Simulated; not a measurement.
# Single-point calculation, with input and output: Mg2Ge

System: Mg2Ge (3 atoms in the cell).
Method: DFT, r2SCAN, plane waves, PAW, no spin polarisation.

The structure was built on a prototype by a generator. The geometry comes from this level: r2SCAN (a point of a series of strains). Figures and captions count atoms from 1; the log counts them from 0 in places.

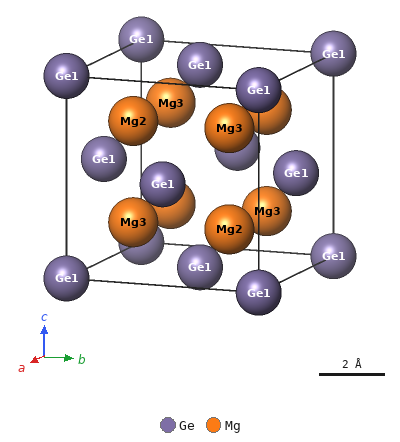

*The structure as given in the input (spheres-only view of the cell 4 times as large as that of the calculation, set on its symmetry axes, seen slightly off an axis; atoms are numbered from 1 in the order of the input). An atom can appear more than once, as a periodic image.*

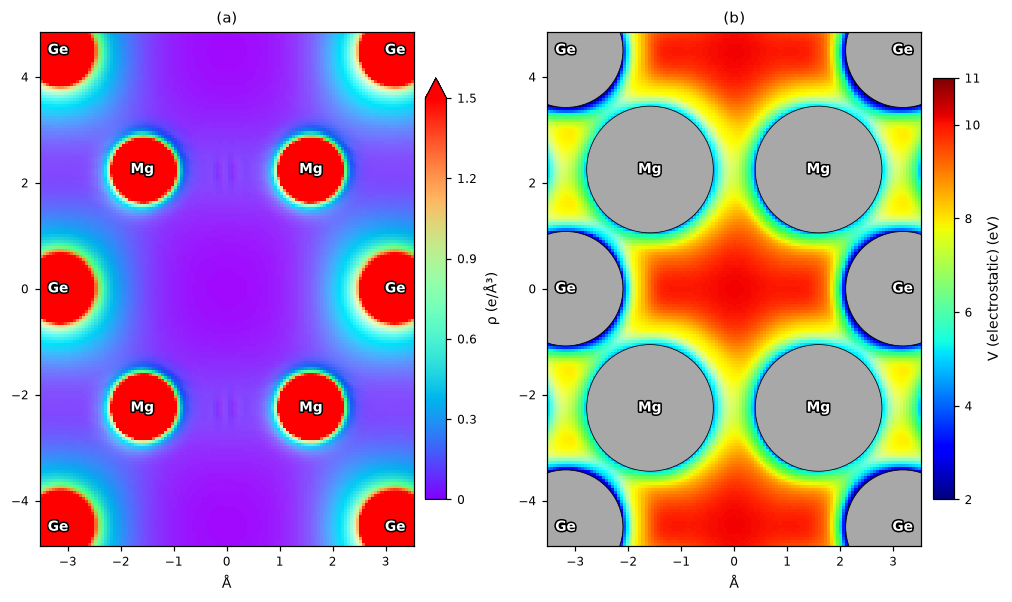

*(a) valence electron density; (b) electrostatic potential (local pseudopotential plus Hartree) felt by an electron on the (101) plane of the conventional cell. Grey discs, where drawn, cover atomic cores.*

Atoms in the plane: Ge and Mg. Mg–Ge (2.76 Å): ρ is about 0.23 e/Å³ halfway. Away from the nuclei the density in this plane falls to 0.01 e/Å³ at its lowest. Outside the cores the potential energy rises away from the atoms and is highest about 2.8 Å from the nearest atoms; outside the discs it spans about 8 eV, and its zero is arbitrary. In a PAW calculation such maps are meaningful between the atoms, not at the nuclei.

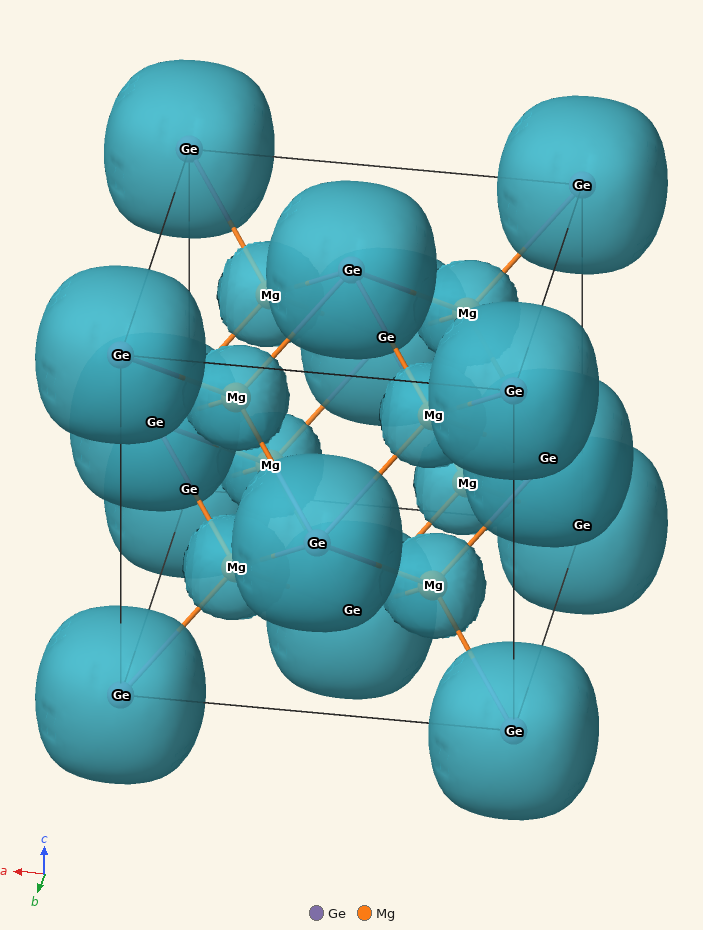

*Isosurface of the valence pseudo-density at 0.2 e/Å³ (cyan), seen at an oblique angle. Sticks mark near contacts. The outline is the cell set on symmetry axes.*

At this value the density breaks into separate islands; it holds about 85 % of the electrons treated as valence (semicore included). It is pinched off along the Mg–Ge (2.76 Å) contacts. On the grid the lowest density along these lines, outside the cores, is 0.17 e/Å³ (Mg–Ge, 2.76 Å).

The input and output of the run follow.

## Input file
```yaml
crystal:
  lattice:
    - [0.0, 3.1831012375, 3.1831012375]
    - [3.1831012375, 0.0, 3.1831012375]
    - [3.1831012375, 3.1831012375, 0.0]
  atoms:
    - { symbol: Ge, position: [0.0, 0.0, 0.0] }
    - { symbol: Mg, position: [0.25, 0.25, 0.25] }
    - { symbol: Mg, position: [0.75, 0.75, 0.75] }
kpoints:
  mp_grid: { grid: [8, 8, 8] }
  band_path:
    path:
      - [0.0, 0.0, 0.0]
      - [0.5, 0.0, 0.5]
      - [0.625, 0.25, 0.625]
      - [0.375, 0.375, 0.75]
      - [0.5, 0.5, 0.5]
      - [0.5, 0.25, 0.75]
      - [0.0, 0.5, 0.5]
    npoints: 1
hamiltonian:
  xc: r2scan
scf:
  occupations: { method: fermi_dirac, width: 0.02 }
  n_extra_bands: 4
output:
  forces: true
  stress: true
  eigenvalues: true
  write_density: true
  write_potential: true
  elf: true
  volumetric_format: npy
```

Command:
```bash
dft run input.yaml --threads 2 --pin off --max-ram 29491MiB --backend cpu --events-out ev --progress --plain --runs-dir out
```

## The program's output
```
scf.n_extra_bands = 4 over 17 filled bands (N_el = 34.0): the run solves 21 bands
Engine: dft, x86_64-unknown-linux-gnu
Pseudopotentials: kind: paw
Pseudopotential: Ge, paw, valence charge 14, recommended cutoff 500 eV (meta_gga), Ge.paw
Pseudopotential: Mg, paw, valence charge 10, recommended cutoff 500 eV (meta_gga), Mg.paw
Functional definition: r2SCAN
  parameter k0 = 0.174
  parameter k1 = 0.065
  parameter a1 = 4.9479
  exchange = r2scan_x(k0 = k0, k1 = k1, a1 = a1)
  correlation = r2scan_c
Crystal: 3 atoms, lattice volume = 64.503 Å³
Basis set: ecut = 500 eV, 1639 PW (Γ), exchange–correlation on 144×144×144 points (64 copies of the dense FFT grid, shifted against one another)
Bands: 21, of which v1, the nominal top of the filled ones, is band 17 counted from 1 (16 counted from 0)
Symmetry: 48 space group operations
Space group: Fm-3m (ITA 225), of the structure as read, at distance tolerance 4.0e-5 Å
k-points: 29 of 512
Non-local potential: Ge, projectors of the file, l = 0: 2, l = 1: 2, l = 2: 3, l = 3: 1
Non-local potential: Mg, projectors of the file, l = 0: 3, l = 1: 2, l = 2: 1
PAW form: soft (Blöchl's): semilocal exchange-correlation on the pseudo side does not see the compensation charge
PAW frozen core: Ge, regenerated for the run's functional (the file was generated under x = pbe(κ = 0.804, μ = 0.2195149727645171), c = pbe(β = 0.06672455060314922))
PAW frozen core: Mg, regenerated for the run's functional (the file was generated under x = pbe(κ = 0.804, μ = 0.2195149727645171), c = pbe(β = 0.06672455060314922))
PAW one-centre angular grid: Ge, 590 points (default); XC on 160 Gauss nodes
PAW one-centre angular grid: Mg, 302 points (default); XC on 224 Gauss nodes
Initial density: superposition of atomic densities (neutral atoms: chi_scale 0, normalization atom), corrected by the library's trained network
Initial wavefunctions: pseudopotential atomic-orbital guess
Functional: x = r2scan, c = r2scan; τ floored in thin density (d = 2e-4 eV/Å³)
SCF iter   1: F=—  HF=-8156.749425 eV  |F-HF|=—  |Δ(HF+E_count)|=         —  Δρ=6.63e-3  dr2=1.15e-2  dr2_τ=4.23e-3  ethr=1.77e-3  ⟨swp⟩=6.0  Hψ=2942  notcnv=0
preconditioner: auto → none  [insulator: Δε(μ)=0.356 eV  Ē_g=8.002 eV  σ=0.020 eV  W_gap=1.00  n_scr=14 (ndim 8)  ℏωp=13.1 eV  f_vac=0.038  D(μ)=0.00/eV (n_scr^D=0)  ε∞_Penn≈3.7]
SCF iter   2: F=—  HF=-8156.772037 eV  |F-HF|=—  |Δ(HF+E_count)|=   2.26e-2  Δρ=1.87e-3  dr2=1.19e-3  dr2_τ=5.77e-5  ethr=3.38e-5  ⟨swp⟩=2.9  Hψ=1532  notcnv=0
SCF iter   3: F=—  HF=-8156.772298 eV  |F-HF|=—  |Δ(HF+E_count)|=   2.62e-4  Δρ=5.16e-4  dr2=1.49e-4  dr2_τ=4.33e-6  ethr=3.49e-6  ⟨swp⟩=2.0  Hψ=1218  notcnv=0
SCF iter   4: F=—  HF=-8156.772357 eV  |F-HF|=—  |Δ(HF+E_count)|=   5.85e-5  Δρ=1.20e-4  dr2=1.24e-5  dr2_τ=1.14e-7  ethr=4.39e-7  ⟨swp⟩=2.0  Hψ=870  notcnv=0
SCF iter   5: F=—  HF=-8156.772355 eV  |F-HF|=—  |Δ(HF+E_count)|=   1.77e-6  Δρ=3.12e-5  dr2=6.23e-7  dr2_τ=7.46e-9  ethr=3.65e-8  ⟨swp⟩=2.0  Hψ=870  notcnv=0
SCF iter   6: F=-8156.772355 eV  HF=-8156.772355 eV  |F-HF|=2.52e-8  |Δ(HF+E_count)|=   2.64e-7  Δρ=6.15e-6  dr2=1.04e-8  dr2_τ=5.94e-10  ethr=2.94e-10  ⟨swp⟩=9.3  Hψ=4375  notcnv=0
SCF 1 converged in 6 iterations: F = -8156.772355 eV  dr2 = 1.04e-8
  greatest PAW one-centre occupation: 1.000 electrons in one spin orbital (limit 2), on the Mg atom at site 2 (counted from 0), in its partial waves of l = 0
NSCF: frozen V_eff on 7 k-points
SCF converged after 6 iterations
Free energy (F): -8156.772355 eV
Harris-Foulkes:  -8156.772355 eV  (|F-HF|=2.52e-8)
Internal energy: -8156.772355 eV  (E = F + TS)
E sigma→0 (E₀):  -8156.772355 eV
Entropy (-TS):   -0.000000 eV (-0.000 meV/atom)
Fermi energy:    7.068354 eV
--- Per-component energies (eV) ---
  E_band       = -885.727006
  E_kinetic    = 262.546582
  E_local      = -5733.783320  (includes V_loc(G=0)·N_el)
  E_nonlocal   = 611.241028
  E_hartree    = 2262.731584
  E_xc         = -123.880047
  E_vxc        = -147.206945  (∫ρ·V_xc dr)
  E_paw        = -2626.765953  (= ΣΔE_a)
  E_vpaw       = -412.896157  (= ΣTr[D̂ρ^β])
  E_aug_tail   = 0.000013  (compensation charges beyond the density's cutoff)
  E_vtau       = 8.910770  (kinetic-family band-sum trace: ∫τ·v_τ [+ j·A + Jᵃ·Aᵃ] dr)
  E_ewald      = -2807.724060
  E_core_change = -1.138182  (= ΣΔE_core)
  E_smearing   = -0.000000  (= −TS)
  E_closure    = -0.000000  (closes the sum)
  Σ components = -8156.772355   (vs F -8156.772355, Δ=0.00e0)
--- Forces (eV/Å), atoms counted from 1 ---
  atom   1  Ge    -0.00000000     0.00000000     0.00000000
  atom   2  Mg     0.00000000    -0.00000000     0.00000000
  atom   3  Mg     0.00000000    -0.00000000    -0.00000000
  max |Σ_I F_I| component: 4.86e-17 eV/Å
--- Stress (GPa, compression-positive) ---
        0.012823       0.000000       0.000000
        0.000000       0.012823       0.000000
        0.000000       0.000000       0.012823
  P = ⅓ Tr σ = 0.0128 GPa (0.128 kbar)
--- Band table (eV; the first three rows and the last of 29) ---
  k-point 0: bands = ["-72.1411", "-72.1381", "-37.2469", "-37.2469", "-37.2469", "-37.2320", "-37.2320", "-37.2320", "-17.2375", "-17.2375", "-17.2375", "-17.2173", "-17.2173", "-3.3235", "6.8494", "6.8494", "6.8494", "8.5188", "10.0345", "10.0345", "10.0345"]
  k-point 1: bands = ["-72.1410", "-72.1382", "-37.2464", "-37.2463", "-37.2463", "-37.2327", "-37.2326", "-37.2326", "-17.2375", "-17.2373", "-17.2373", "-17.2173", "-17.2173", "-3.1859", "5.5591", "6.6894", "6.6894", "9.0326", "10.3227", "10.3227", "10.6192"]
  k-point 2: bands = ["-72.1407", "-72.1386", "-37.2449", "-37.2447", "-37.2447", "-37.2345", "-37.2343", "-37.2343", "-17.2375", "-17.2368", "-17.2368", "-17.2172", "-17.2172", "-2.8010", "3.8263", "6.3913", "6.3913", "8.7934", "10.4827", "10.4827", "12.2374"]
  k-point 28: bands = ["-72.1396", "-72.1396", "-37.2499", "-37.2496", "-37.2396", "-37.2396", "-37.2299", "-37.2297", "-17.2370", "-17.2370", "-17.2349", "-17.2176", "-17.2164", "-1.4926", "3.1096", "3.1096", "4.0839", "9.9677", "11.0976", "11.1490", "11.1490"]
```

## File bands.tsv
```
# k_distance	band_0	band_1	band_2	band_3	band_4	band_5	band_6	band_7	band_8	band_9	band_10	band_11	band_12	band_13	band_14	band_15	band_16	band_17	band_18	band_19	band_20
# fermi_ev = 7.068354
# lock_threshold_ev = 1e-6
# [0, 0, 0] at k_distance = 0.000000
# [0.5, 0, 0.5] at k_distance = 0.986960
# [0.625, 0.25, 0.625] at k_distance = 1.335903
# [0.375, 0.375, 0.75] at k_distance = 1.940290
# [0.5, 0.5, 0.5] at k_distance = 2.544676
# [0.5, 0.25, 0.75] at k_distance = 3.242562
# [0, 0.5, 0.5] at k_distance = 4.346017
# levels_relative_to = fermi_ev
# free_energy_ev = -8156.772355
# largest_residual_norms_ev = 4.107e-4 4.406e-4 5.022e-4 4.664e-4 5.238e-4 5.184e-4 5.579e-4 4.767e-4 5.679e-4 6.272e-4 7.742e-4 5.324e-4 1.146e-3 1.474e-3 9.234e-4 1.132e-3 1.058e-3 1.399e-3 8.904e-4 1.019e-3 1.051e-3
0.000000	-79.209479	-79.206484	-44.315231	-44.315231	-44.315231	-44.300403	-44.300403	-44.300403	-24.305839	-24.305839	-24.305839	-24.285651	-24.285651	-10.391903	-0.218970	-0.218970	-0.218970	1.450426	2.966192	2.966192	2.966192
0.986960	-79.208473	-79.207480	-44.319174	-44.317086	-44.317086	-44.298911	-44.298911	-44.297381	-24.307484	-24.303214	-24.303214	-24.286529	-24.284276	-8.593741	-4.844963	-2.307488	-2.307488	0.218811	0.780499	8.462231	8.462231
1.335903	-79.208175	-79.207761	-44.318571	-44.314793	-44.314637	-44.301396	-44.301295	-44.297825	-24.306385	-24.304015	-24.303587	-24.286063	-24.284711	-8.617701	-4.392579	-3.800113	-1.959316	0.863904	3.358510	6.419460	6.516858
1.940290	-79.208175	-79.207761	-44.318571	-44.314793	-44.314637	-44.301396	-44.301295	-44.297825	-24.306385	-24.304015	-24.303587	-24.286063	-24.284711	-8.617701	-4.392579	-3.800113	-1.959316	0.863904	3.358510	6.419460	6.516858
2.544676	-79.207968	-79.207967	-44.308528	-44.308049	-44.307970	-44.307970	-44.307822	-44.307822	-24.305797	-24.304570	-24.304570	-24.285360	-24.285360	-9.082764	-5.193597	-0.983106	-0.983106	1.343449	2.889468	2.889468	5.297473
3.242562	-79.207965	-79.207965	-44.318294	-44.317958	-44.308002	-44.308002	-44.298245	-44.298048	-24.305345	-24.305345	-24.303208	-24.285957	-24.284804	-8.560965	-3.958744	-3.958744	-2.984477	2.899347	4.029252	4.080607	4.080607
4.346017	-79.208473	-79.207480	-44.319174	-44.317086	-44.317086	-44.298911	-44.298911	-44.297381	-24.307484	-24.303214	-24.303214	-24.286529	-24.284276	-8.593741	-4.844963	-2.307488	-2.307488	0.218811	0.780499	8.462231	8.462231
```

## File rho_z.tsv
```
# z_ang	rho[e/angstrom^3]
# format = dft-planar-average/11
# lattice	0.000000000	3.183101237	3.183101237
# lattice	3.183101237	0.000000000	3.183101237
# lattice	3.183101237	3.183101237	0.000000000
# sites	3
# site	32	0.000000000	0.000000000	0.000000000
# site	12	1.591550619	1.591550619	1.591550619
# site	12	4.774651856	4.774651856	4.774651856
0.000000	1.149741e0
0.125044	1.050921e0
0.250088	8.206121e-1
0.375132	5.926569e-1
0.500176	4.634038e-1
0.625220	4.585852e-1
0.750264	5.545349e-1
0.875308	6.977313e-1
1.000352	8.191900e-1
1.125396	8.574650e-1
1.250440	7.861544e-1
1.375484	6.273646e-1
1.500528	4.373027e-1
1.625572	2.729807e-1
1.750616	1.642565e-1
1.875660	1.084986e-1
2.000704	8.577675e-2
2.125748	7.774641e-2
2.250792	7.569643e-2
2.375836	7.774641e-2
2.500881	8.577675e-2
2.625925	1.084986e-1
2.750969	1.642565e-1
2.876013	2.729807e-1
3.001057	4.373027e-1
3.126101	6.273646e-1
3.251145	7.861544e-1
3.376189	8.574650e-1
3.501233	8.191900e-1
3.626277	6.977313e-1
3.751321	5.545349e-1
3.876365	4.585852e-1
4.001409	4.634038e-1
4.126453	5.926569e-1
4.251497	8.206121e-1
4.376541	1.050921e0
```

## File v_z.tsv
```
# z_ang	v_es[eV]	v_tot[eV]
# format = dft-planar-average/11
# xc	r2scan
# density_cutoff_ev	2000
# datasets	Ge=:simpson_from_first_knot:soft:shift=0	Mg=:simpson_from_first_knot:soft:shift=0
# lattice	0.000000000	3.183101237	3.183101237
# lattice	3.183101237	0.000000000	3.183101237
# lattice	3.183101237	3.183101237	0.000000000
# sites	3
# site	32	0.000000000	0.000000000	0.000000000
# site	12	1.591550619	1.591550619	1.591550619
# site	12	4.774651856	4.774651856	4.774651856
0.000000	8.960273e-1	-9.748038e0
0.125044	9.230273e-1	-9.682871e0
0.250088	9.651637e-1	-9.581074e0
0.375132	9.471619e-1	-9.550548e0
0.500176	8.296593e-1	-9.599633e0
0.625220	6.461716e-1	-9.701995e0
0.750264	4.971264e-1	-9.733518e0
0.875308	4.987461e-1	-9.520899e0
1.000352	7.126654e-1	-9.015538e0
1.125396	1.128643e0	-8.283875e0
1.250440	1.722498e0	-7.377336e0
1.375484	2.499942e0	-6.275015e0
1.500528	3.428847e0	-4.991683e0
1.625572	4.404697e0	-3.629221e0
1.750616	5.300249e0	-2.340023e0
1.875660	6.007939e0	-1.324848e0
2.000704	6.474993e0	-6.624937e-1
2.125748	6.714655e0	-2.544608e-1
2.250792	6.783837e0	-9.652776e-2
2.375836	6.714655e0	-2.544608e-1
2.500881	6.474993e0	-6.624937e-1
2.625925	6.007939e0	-1.324848e0
2.750969	5.300249e0	-2.340023e0
2.876013	4.404697e0	-3.629221e0
3.001057	3.428847e0	-4.991683e0
3.126101	2.499942e0	-6.275015e0
3.251145	1.722498e0	-7.377336e0
3.376189	1.128643e0	-8.283875e0
3.501233	7.126654e-1	-9.015538e0
3.626277	4.987461e-1	-9.520899e0
3.751321	4.971264e-1	-9.733518e0
3.876365	6.461716e-1	-9.701995e0
4.001409	8.296593e-1	-9.599633e0
4.126453	9.471619e-1	-9.550548e0
4.251497	9.651637e-1	-9.581074e0
4.376541	9.230273e-1	-9.682871e0
```

## Summary

- outcome: converged
- space group (tolerance 0.01 Å): Fm-3m (225)
- electrons treated: 34
- free energy: −8156.7724 eV
- Fermi energy: 7.068 eV
- band gap: 0.44 eV
- pressure: 0.01 GPa
- largest force (length of the vector): under 0.001 eV/Å
- hardware: 2 threads of AMD EPYC (Zen 3), 1656 GiB of memory available, shared host
- wall time: 3.4 s (CPU time 5.7 s)
- peak memory: 0.69 GiB
